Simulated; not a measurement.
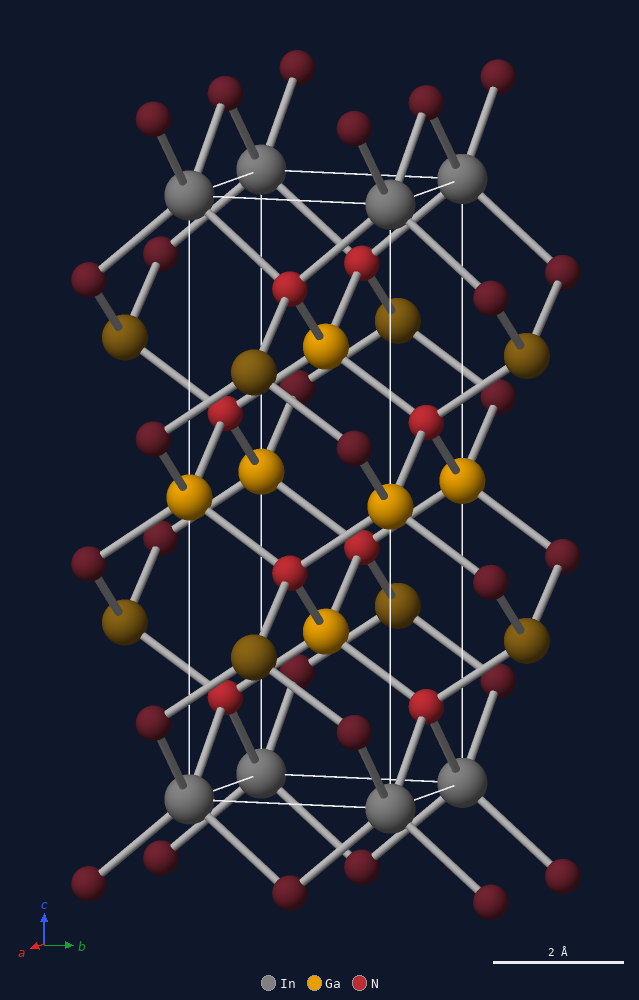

The crystal in a ball-and-stick representation, seen slightly off an axis. The frame is the simulation cell; atoms at its boundary are shown with their periodic copies. The bonded neighbours beyond the faces are included, in fainter colours.

```
CELL_PARAMETERS angstrom
3.29411 0.00000 0.00000
0.00000 3.29411 0.00000
0.00000 0.00000 9.39751
ATOMIC_POSITIONS crystal
In 0.00000 0.00000 0.00000
Ga 0.50000 0.50000 0.26405
Ga 0.00000 0.00000 0.50000
Ga 0.50000 0.50000 0.73595
N 0.50000 0.00000 0.14743
N 0.00000 0.50000 0.38215
N 0.50000 0.00000 0.61785
N 0.00000 0.50000 0.85257
```

Calculation details: DFT PBE, scalar-relativistic, plane waves, PAW; wavefunction cutoff 420 eV, k-point mesh 8×8×4, Gaussian smearing of 0.02 eV, no spin polarisation.

List the Bader charges.

Answer. In +1.43 e; Ga +1.53 e; N -1.53 to -1.49 e.

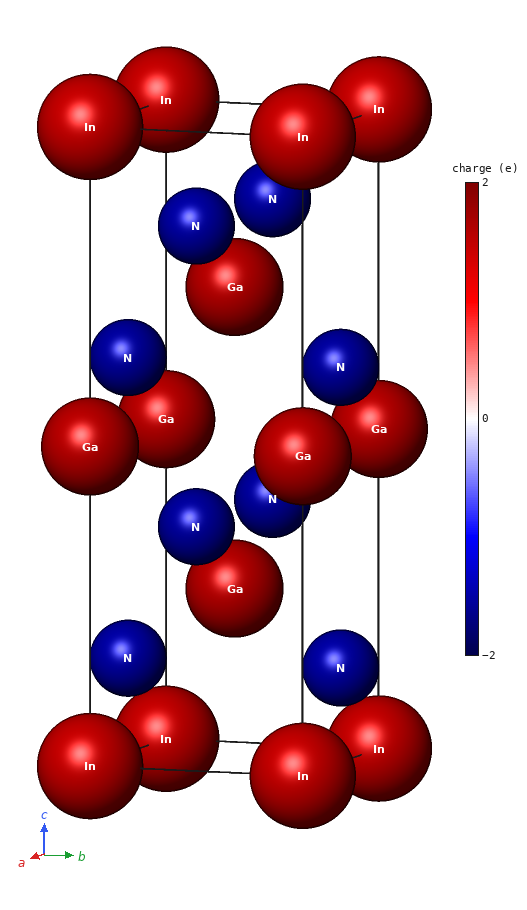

The atoms coloured by those charges.

The structure comes from a structure type filled with these elements by a generator (whether the compound takes this form wasn't checked). Earlier steps of the study, as a rule a relaxation of our own, may have changed the cell and positions, so they can lie some per cent off the listed ones. The program was used for an electronic-structure calculation on it.

Cost: the PBE single point behind this (8 atoms in its input) needed 5.9 min of wall time on one thread of Intel Xeon at 2.5 GHz (Skylake/Cascade Lake), with a peak memory of 0.69 GiB. Launch command: `dft run input.yaml --threads 1 --pin off --max-ram 2560MiB --backend cpu --events-out ev --progress --plain --runs-dir out`. The host was shared, and the program was a development build.
